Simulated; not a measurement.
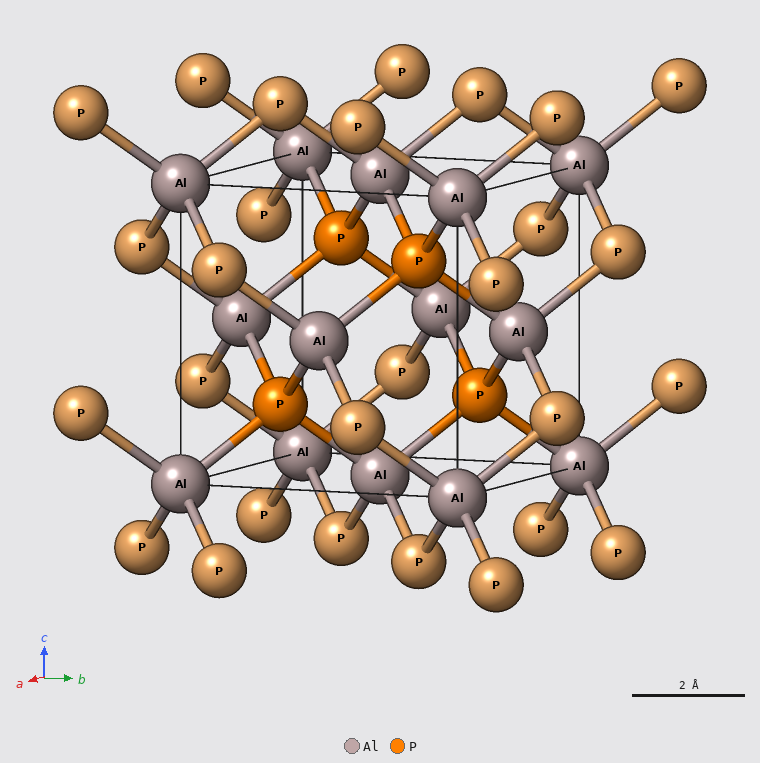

Fig. 1: The structure as given in the input (ball-and-stick view of the cell 4 times as large as that of the calculation, set on its symmetry axes, seen slightly off an axis; neighbours outside the cell are drawn fainter). Near neighbours in the crystal (not all of them lie inside the picture): Al has 4 P at 2.36 Å; P has 4 Al at 2.36 Å.

## AlP: field-gradient calculation

AlP (2 atoms in the cell), computed with DFT, r2SCAN, plane waves, PAW, no spin polarisation.

### Input
```yaml
crystal:
  lattice:
    - [0.0, 2.7255, 2.7255]
    - [2.7255, 0.0, 2.7255]
    - [2.7255, 2.7255, 0.0]
  atoms:
    - { symbol: Al, position: [0.0, 0.0, 0.0] }
    - { symbol: P, position: [0.25, 0.25, 0.25] }
kpoints:
  mp_grid: { grid: [9, 9, 9] }
scf:
  occupations: { method: fermi_dirac, width: 0.02 }
  n_extra_bands: 4
  mixing: { preconditioner: resta }
hamiltonian:
  xc: r2scan
  pseudopotentials: { kind: paw }
output:
  forces: true
  stress: true
  populations: true
  efg: { quadrupole_moments_barn: { Al: 0.1466 }, contact_densities: true }
  write_density: true
  write_potential: true
  elf: true
  volumetric_format: npy
```

Machine: 1 thread of Arm Neoverse V2, 24 GiB of memory available, shared host.

Command:
```bash
dft run input.yaml --threads 1 --pin off --max-ram 2560MiB --backend cpu --events-out ev --progress --plain --runs-dir out
```

### Log
```
scf.n_extra_bands = 4 over 4 filled bands (N_el = 8.0): the run solves 8 bands
Engine: dft, aarch64-unknown-linux-gnu
Pseudopotentials: kind: paw
Pseudopotential: Al, paw, valence charge 3, recommended cutoff 500 eV (meta_gga), Al.paw
Pseudopotential: P, paw, valence charge 5, recommended cutoff 500 eV (meta_gga), P.paw
Functional definition: r2SCAN
  parameter k0 = 0.174
  parameter k1 = 0.065
  parameter a1 = 4.9479
  exchange = r2scan_x(k0 = k0, k1 = k1, a1 = a1)
  correlation = r2scan_c
Crystal: 2 atoms, lattice volume = 40.492 Å³
Basis set: ecut = 500 eV, 965 PW (Γ), exchange–correlation on 120×120×120 points (64 copies of the dense FFT grid, shifted against one another)
Bands: 8, of which v1, the nominal top of the filled ones, is band 4 counted from 1 (3 counted from 0)
Symmetry: 24 space group operations
Space group: F-43m (ITA 216), of the structure as read, at distance tolerance 3.4e-5 Å
k-points: 35 of 729 (time reversal used)
Non-local potential: Al, projectors of the file, l = 0: 2, l = 1: 2, l = 2: 1
Non-local potential: P, projectors of the file, l = 0: 2, l = 1: 2, l = 2: 2
PAW form: soft (Blöchl's): semilocal exchange-correlation on the pseudo side does not see the compensation charge
PAW frozen core: Al, regenerated for the run's functional (the file was generated under x = pbe(κ = 0.804, μ = 0.2195149727645171), c = pbe(β = 0.06672455060314922))
PAW frozen core: P, regenerated for the run's functional (the file was generated under x = pbe(κ = 0.804, μ = 0.2195149727645171), c = pbe(β = 0.06672455060314922))
PAW one-centre angular grid: Al, 302 points (default); XC on 160 Gauss nodes
PAW one-centre angular grid: P, 302 points (default); XC on 160 Gauss nodes
Initial density: superposition of atomic densities (neutral atoms: chi_scale 0, normalization atom), corrected by the library's trained network
Initial wavefunctions: pseudopotential atomic-orbital guess
Functional: x = r2scan, c = r2scan; τ floored in thin density (d = 2e-4 eV/Å³)
SCF iter   1: F=—  HF=-1301.032534 eV  |F-HF|=—  |Δ(HF+E_count)|=         —  Δρ=2.86e-3  dr2=2.90e-3  dr2_τ=1.35e-2  ethr=1.77e-3  ⟨swp⟩=6.4  Hψ=2714  notcnv=0
preconditioner: resta → Resta (q_TF=auto, 2.082 Å⁻¹)  ε∞=3.4, the Penn estimate 3.394003355002509  [insulator: Δε(μ)=1.926 eV  Ē_g=10.667 eV  σ=0.020 eV  W_gap=1.00  ℏωp=16.5 eV]
SCF iter   2: F=—  HF=-1301.064092 eV  |F-HF|=—  |Δ(HF+E_count)|=   3.16e-2  Δρ=2.20e-3  dr2=1.85e-3  dr2_τ=2.09e-5  ethr=3.63e-5  ⟨swp⟩=3.2  Hψ=996  notcnv=0
SCF iter   3: F=—  HF=-1301.063924 eV  |F-HF|=—  |Δ(HF+E_count)|=   1.68e-4  Δρ=5.17e-4  dr2=1.58e-4  dr2_τ=7.97e-6  ethr=2.32e-5  ⟨swp⟩=2.1  Hψ=529  notcnv=0
SCF iter   4: F=—  HF=-1301.063964 eV  |F-HF|=—  |Δ(HF+E_count)|=   4.04e-5  Δρ=2.05e-4  dr2=2.11e-5  dr2_τ=6.63e-7  ethr=1.97e-6  ⟨swp⟩=2.4  Hψ=410  notcnv=0
SCF iter   5: F=—  HF=-1301.063971 eV  |F-HF|=—  |Δ(HF+E_count)|=   6.97e-6  Δρ=1.88e-5  dr2=1.62e-7  dr2_τ=5.98e-9  ethr=2.64e-7  ⟨swp⟩=2.1  Hψ=413  notcnv=0
SCF iter   6: F=-1301.063971 eV  HF=-1301.063971 eV  |F-HF|=1.02e-9  |Δ(HF+E_count)|=   8.12e-8  Δρ=2.59e-6  dr2=3.38e-9  dr2_τ=1.21e-10  ethr=1.25e-9  ⟨swp⟩=11.5  Hψ=2289  notcnv=0
SCF 1 converged in 6 iterations: F = -1301.063971 eV  dr2 = 3.38e-9
  greatest PAW one-centre occupation: 0.777 electrons in one spin orbital (limit 2), on the P atom at site 1 (counted from 0), in its partial waves of l = 0
```

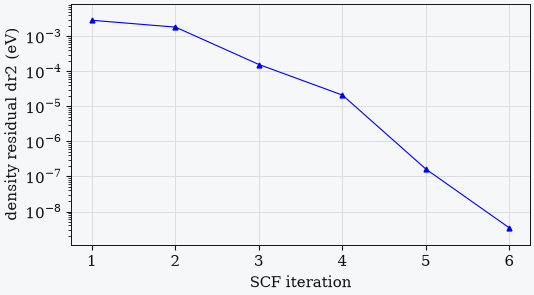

Fig. 2: Convergence of the self-consistent field: density residual dr2 against the SCF iteration. The residual falls at every step.

```
SCF converged after 6 iterations
Free energy (F): -1301.063971 eV
Harris-Foulkes:  -1301.063971 eV  (|F-HF|=1.02e-9)
Internal energy: -1301.063971 eV  (E = F + TS)
E sigma→0 (E₀):  -1301.063971 eV
Fermi energy:    5.917112 eV
--- Per-component energies (eV) ---
  E_band       = 2.571491
  E_kinetic    = 94.425194
  E_local      = -81.230428  (includes V_loc(G=0)·N_el)
  E_nonlocal   = 43.459328
  E_hartree    = 25.091162
  E_xc         = -95.856581
  E_vxc        = -96.938234  (∫ρ·V_xc dr)
  E_paw        = -1049.127781  (= ΣΔE_a)
  E_vpaw       = -11.408324  (= ΣTr[D̂ρ^β])
  E_aug_tail   = -0.000000  (compensation charges beyond the density's cutoff)
  E_vtau       = 4.081778  (kinetic-family band-sum trace: ∫τ·v_τ [+ j·A + Jᵃ·Aᵃ] dr)
  E_ewald      = -237.673915
  E_core_change = -0.150950  (= ΣΔE_core)
  E_smearing   = -0.000000  (= −TS)
  E_closure    = 0.000000  (closes the sum)
  Σ components = -1301.063971   (vs F -1301.063971, Δ=0.00e0)
--- Forces (eV/Å), atoms counted from 1 ---
  atom   1  Al     0.00000000    -0.00000000     0.00000000
  atom   2  P     -0.00000000     0.00000000     0.00000000
  max |Σ_I F_I| component: 7.40e-17 eV/Å
--- Stress (GPa, compression-positive) ---
        1.415004      -0.000000      -0.000000
        0.000000       1.415004       0.000000
       -0.000000       0.000000       1.415004
  P = ⅓ Tr σ = 1.4150 GPa (14.150 kbar)
--- PAW observables at the nuclei: V_zz in 10²¹ V/m², potentials from the cell's mean, atoms counted from 1 ---
  atom   1  Al V_zz =    +0.000000   η = 0.0000   by run symmetry: forbidden   C_q = +0.0000 MHz
            electrostatic potential = -1226.479936 V   contact ρ = 10065.944331 e/Å³
  atom   2  P  V_zz =    -0.000000   η = 0.0000   by run symmetry: forbidden
            electrostatic potential = -1493.197765 V   contact ρ = 15991.381154 e/Å³
--- Band table (eV; the first three rows and the last of 35) ---
  k-point 0: bands = ["-7.0911", "4.9327", "4.9327", "4.9327", "8.9798", "9.9025", "9.9025", "9.9025"]
  k-point 1: bands = ["-6.9478", "3.9260", "4.8086", "4.8086", "9.2721", "10.1471", "10.1471", "10.4006"]
  k-point 2: bands = ["-6.5381", "2.1399", "4.5409", "4.5409", "8.9092", "10.4964", "10.4964", "12.1307"]
  k-point 34: bands = ["-4.6610", "-0.0859", "1.5960", "2.3103", "9.4798", "10.8963", "11.3726", "13.0277"]
--- Löwdin populations: 2 sites ---
  site symbol       q [e]
     0     Al      2.5556
     1      P      5.3793
  spilling = 0.008138 (of n_electrons = 8.000000)
```

### File populations.tsv
```
# site	symbol	l	j	q
# orbitals = lowdin
# n_electrons = 8.000000
# spilling = 0.008138
0	Al	0_3S	-	0.813979
0	Al	1_3P	-	1.741664
1	P	0_3S	-	1.318503
1	P	1_3P	-	4.060752
```

### File v_z.tsv
```
# z_ang	v_es[eV]	v_tot[eV]
# format = dft-planar-average/11
# xc	r2scan
# density_cutoff_ev	2000
# datasets	Al=:simpson_from_first_knot:soft:shift=0	P=:simpson_from_first_knot:soft:shift=0
# lattice	0.000000000	2.725500000	2.725500000
# lattice	2.725500000	0.000000000	2.725500000
# lattice	2.725500000	2.725500000	0.000000000
# sites	2
# site	13	0.000000000	0.000000000	0.000000000
# site	15	1.362750000	1.362750000	1.362750000
0.000000	1.012416e0	-9.986895e0
0.128481	1.073699e-2	-1.138536e1
0.256963	-1.228892e0	-1.286627e1
0.385444	-2.537866e0	-1.427539e1
0.513925	-3.682539e0	-1.542233e1
0.642407	-4.442163e0	-1.616497e1
0.770888	-4.681143e0	-1.632858e1
0.899369	-4.386346e0	-1.587527e1
1.027850	-3.644738e0	-1.490946e1
1.156332	-2.569671e0	-1.351738e1
1.284813	-1.232792e0	-1.180535e1
1.413294	3.329364e-1	-9.832641e0
1.541776	2.060368e0	-7.695375e0
1.670257	3.798749e0	-5.594568e0
1.798738	5.351753e0	-3.646223e0
1.927220	6.555049e0	-2.001547e0
2.055701	7.346618e0	-8.344136e-1
2.184182	7.780013e0	-1.004462e-1
2.312663	7.941254e0	3.001909e-1
2.441145	7.865530e0	3.934955e-1
2.569626	7.559684e0	1.845174e-1
2.698107	7.017473e0	-2.884580e-1
2.826589	6.257356e0	-9.199333e-1
2.955070	5.369796e0	-1.811384e0
3.083551	4.494756e0	-3.054849e0
3.212033	3.748129e0	-4.350309e0
3.340514	3.164093e0	-5.523773e0
3.468995	2.692706e0	-6.651962e0
3.597476	2.248144e0	-7.697951e0
3.725958	1.731104e0	-8.750662e0
```

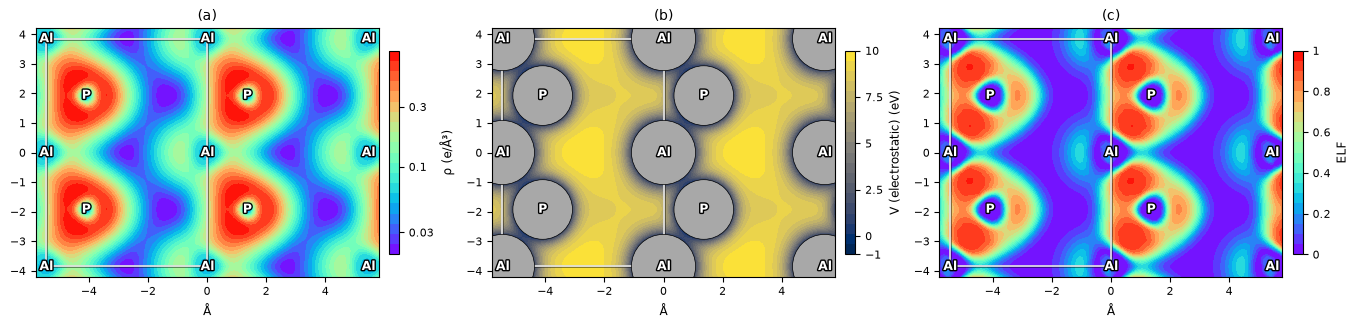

Fig. 3: (a) valence charge density (pseudo); (b) electrostatic potential energy of an electron; (c) ELF on the (011) plane of the conventional cell. Grey discs, where drawn, cover atomic cores. The section cuts through Al and P sites. Al–P (2.36 Å): the density is about 0.53 e/Å³ at the midpoint; the ELF peaks at about 0.95 between the atoms (a shared electron pair). Away from the nuclei the density in this plane falls to 0.02 e/Å³ at its lowest. Outside the cores the potential energy rises away from the atoms and is highest about 2.4 Å from the nearest atoms; outside the discs it spans about 10 eV, and its zero is arbitrary. The fields are those of the smooth PAW valence density.

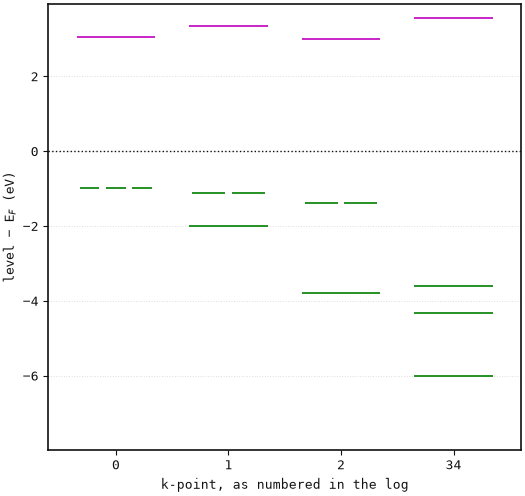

Fig. 4: Kohn–Sham levels near the Fermi level (dotted) at the few k-points that the log prints; levels within 0.02 eV of each other stand side by side. Among these points the highest filled and lowest empty levels are 3.98 eV apart; the gap on the full mesh, 1.98 eV, has an edge at a point that isn't printed.

### Key numbers

- outcome: converged
- space group (tolerance 0.01 Å): F-43m (216)
- electrons treated: 8
- free energy: −1301.0640 eV
- Fermi energy: 5.917 eV
- gap on the k-point mesh: 1.98 eV
- pressure: 1.42 GPa
- field gradient V_zz (10²¹ V/m²): zero at all sites
- largest force (length of the vector): under 0.001 eV/Å
- wall time: 6 s
- peak memory: 0.41 GiB

### Notes

Settings noted for this run: scf.n_extra_bands = 4, hamiltonian.xc = "r2scan", scf.mixing.preconditioner = "resta".
